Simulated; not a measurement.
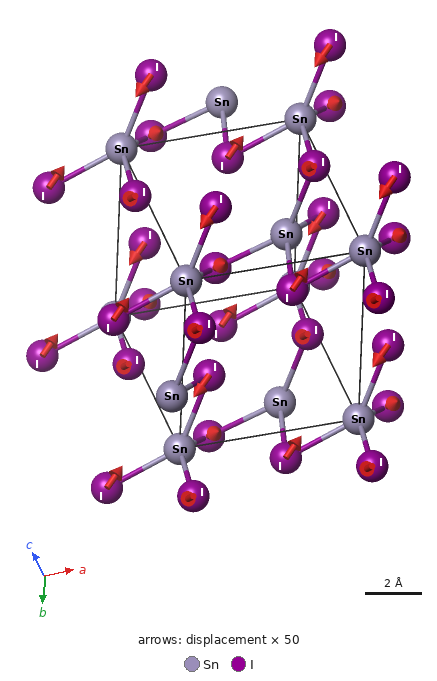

A relaxation of a crystal of SnI2 (built on the SiO2-122 type type). The starting structure is drawn; red arrows show the displacements (the part carried along by the change of the cell is left out), 50 times their true length.

Style: ball-and-stick. Shown: the cell of the calculation, from a free direction.

Computed with DFT, r2SCAN+rVV10, plane waves, PAW.

The input:
```yaml
crystal:
  lattice:
    - [-3.7903858736, 3.7903858736, 4.0285887297]
    - [3.7903858736, -3.7903858736, 4.0285887297]
    - [3.7903858736, 3.7903858736, -4.0285887297]
  atoms:
    - { symbol: Sn, position: [0.0, 0.0, 0.0] }
    - { symbol: Sn, position: [0.75, 0.25, 0.5] }
    - { symbol: I, position: [0.375, 0.4169017507, 0.5419017507] }
    - { symbol: I, position: [1.1669017507, 0.625, 1.0419017507] }
    - { symbol: I, position: [0.5830982493, 0.125, -0.0419017507] }
    - { symbol: I, position: [0.875, -0.1669017507, 0.4580982493] }
kpoints:
  mp_grid: { grid: [4, 4, 4] }
hamiltonian:
  xc: r2scan
  dispersion: rvv10
scf:
  occupations: { method: fermi_dirac, width: 0.03 }
relax:
  f_tol: 0.01
  cell: {}
  max_steps: 120
```

Run as
```bash
dft run input.yaml --threads 2 --pin off --max-ram 2211MiB --backend cpu --events-out ev --progress --plain --runs-dir out
```

Q: Describe the change and its energy.

A: The energy falls by 3.0 meV per atom in 3 accepted moves (4 points after the start). Largest force component: 0.068 eV/Å at the start, 0.0042 eV/Å at the end. Pressure: 0.73 GPa at the start and 0.02 GPa at the end. The SCF was repeated once at an unchanged geometry on a basis and grid sized afresh for the cell, which shifted the energy by 0.2 meV per atom at most. The largest moves relative to the cell, 0.021 Å, are those of I3, I4, I5 and I6. I6 goes along [0 1 1]. Sn stays in place. The volume changes by +4.1 %, with a = b = c 6.705 → 6.799 Å (+1.4 %), α 111.2° → 111.6°, β 111.2° → 111.6°, γ 106.1° → 105.2°. Near-neighbour distances that change, for instance: Sn1–I3 3.083 → 3.097 Å. The space group stays I-42d (No. 122).

Run time: the r2SCAN+rVV10 relaxation behind this (6 atoms in its input) took 2 min of wall time on 2 threads of Intel Xeon Platinum 8488C (Sapphire Rapids), with a peak memory of 1.5 GiB. The host was shared with other jobs. The program was a development build.
